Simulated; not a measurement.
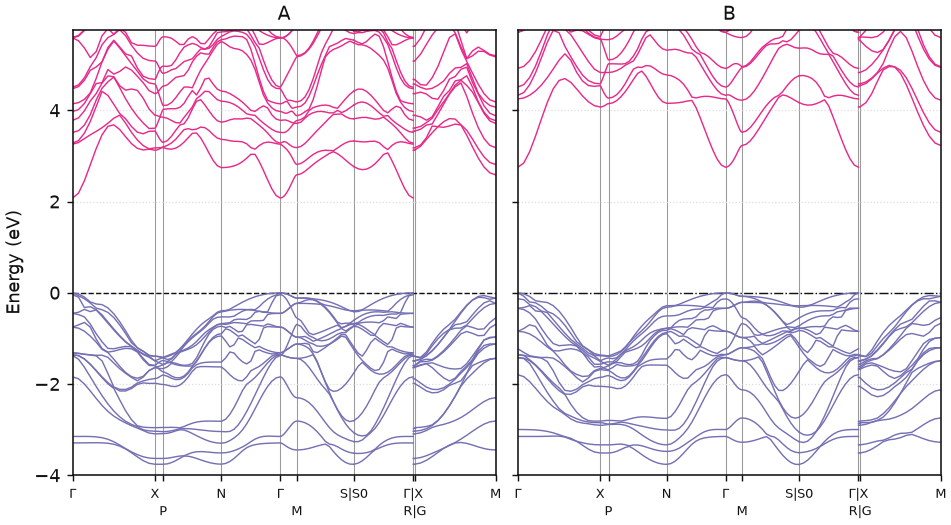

Band structures of two compounds with space group I-4m2 and 10 atoms in the cell that differ in one element, each in its own cell. Zero is the valence-band top, or the Fermi level for a metal. Method: DFT r2SCAN, scalar-relativistic, plane waves, PAW, no spin polarisation.

### Which panel is which compound? They are Mg₃Cd₂S₅ and Mg₃Cd₂Te₅.

A is Mg₃Cd₂Te₅; B is Mg₃Cd₂S₅. Gaps along the path: Mg₃Cd₂S₅ 2.75 eV (direct), at 24.2 Å³ per atom; Mg₃Cd₂Te₅ 2.08 eV (direct), at 35.2 Å³ per atom. Going from S to the heavier Te narrows the gap by 0.68 eV.

Mg₃Cd₂S₅ and Mg₃Cd₂Te₅: the structure is an invented one, so it need not be a known or stable phase. Spin-orbit coupling is left out, which matters for Te.

Timing: of two timed runs behind this (r2SCAN single point), the shorter took 8 min of wall time and the longer 13 min, on 4 threads of AMD EPYC 7R43 (Zen 3) or Intel Xeon at 2.5 GHz (Skylake/Cascade Lake). Shared hosts; development build.
